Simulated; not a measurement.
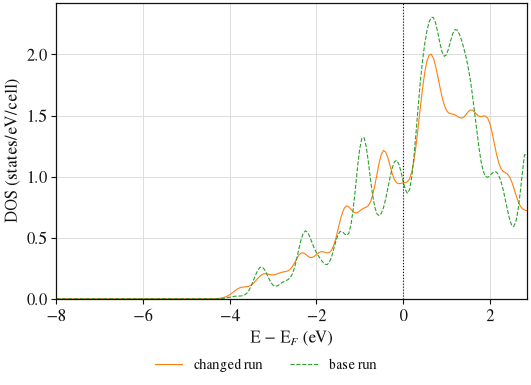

Densities of states of two runs on Sr, space group Im-3m, 1 atom in the cell, each from its own Fermi level, built from the levels of each run's k mesh with Gaussians 0.4 eV wide, which blur the band edges.

Input of the base run:

```
crystal:
  lattice:
    - [-2.231673, 2.231673, 2.231673]
    - [2.231673, -2.231673, 2.231673]
    - [2.231673, 2.231673, -2.231673]
  atoms:
    - { symbol: Sr, position: [0.0, 0.0, 0.0] }
  symmetry: { tolerance: 0.0003 }
kpoints:
  mp_grid: { grid: [6, 6, 6], shift: [0, 0, 0] }
magnetization:
  spin_polarized: false
scf:
  occupations: { method: tetrahedron }
hamiltonian:
  pseudopotentials: { kind: paw }
  xc: lda
basis:
  ecutwfc: 420
output:
  forces: true
  stress: true
  eigenvalues: true
```

Launched with:
```bash
dft run input.yaml --threads 1 --pin off --max-ram 2560MiB --backend cpu --events-out ev --progress --plain --runs-dir out
```

The second run changes scf.eigensolver.kind from the default to davidson, basis.precision from the default to f64, hamiltonian.xc from lda to r2scan and kpoints.mp_grid.grid from [6, 6, 6] to [9, 9, 9].

What do the changes do to the electronic structure?

Answer. Both runs have no gap on their mesh. The finer mesh has more levels, so its curve is smoother.

On the base run: The structure was built from a prototype or by substitution, so it need not be a known phase. The empty levels are not fully converged.

Run times: of two timed runs behind this, the shorter needed 0.59 s of wall time and the longer 2.9 s, on one thread of Arm Neoverse V1. The hosts were shared with other jobs. The program was a development build.
